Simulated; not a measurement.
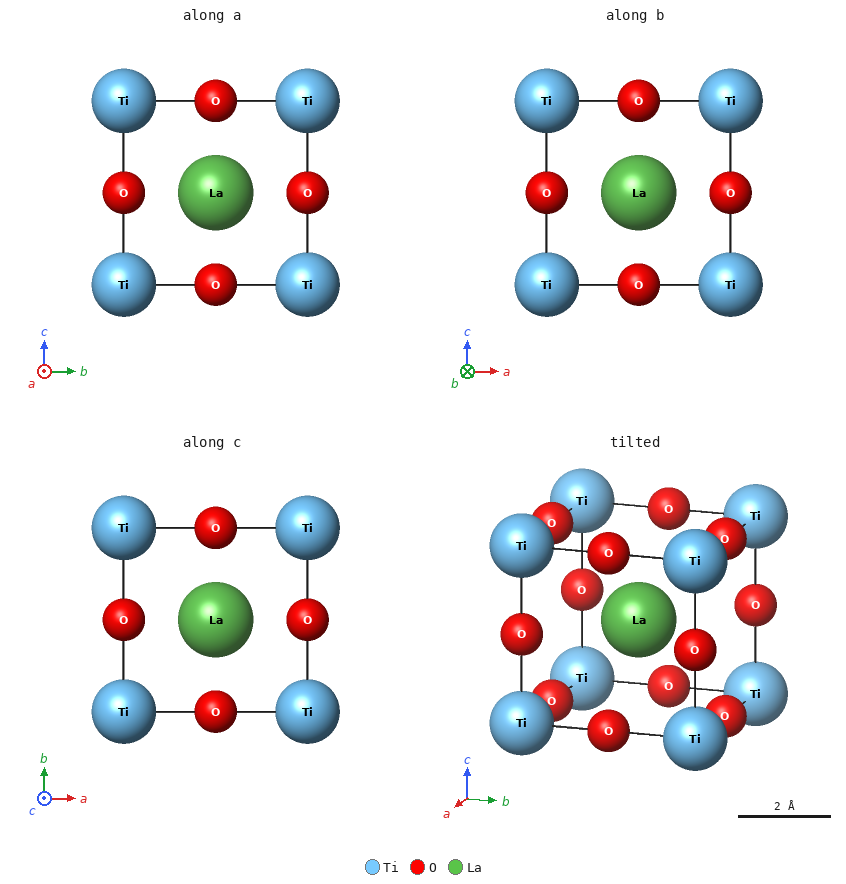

Spheres-only drawing of the structure, looking along the a axis, along the b axis, along the c axis and slightly off an axis. Thin lines show the conventional unit cell, with boundary atoms drawn in all their periodic places.

Lattice parameters: a = 4.018 Å, b = 4.018 Å, c = 4.018 Å, α = 90.00°, β = 90.00°, γ = 90.00°.

**Express the structure as a table of Wyckoff sites.**

Space group Pm-3m (No. 221).
```tsv
atom	site	x	y	z
Ti	1a	0.0000	0.0000	0.0000
O	3d	0.5000	0.0000	0.0000
La	1b	0.5000	0.5000	0.5000
```

About the cell: it is a generated cell, made by putting these elements into a known structure type (the compound may or may not exist in this form), and it is unrelaxed. The program was used for an electronic-structure calculation on it.

Time and hardware: the run behind this (5 atoms in its input) needed 2.9 min of wall time on one thread (processor not recorded). The program was a development build.
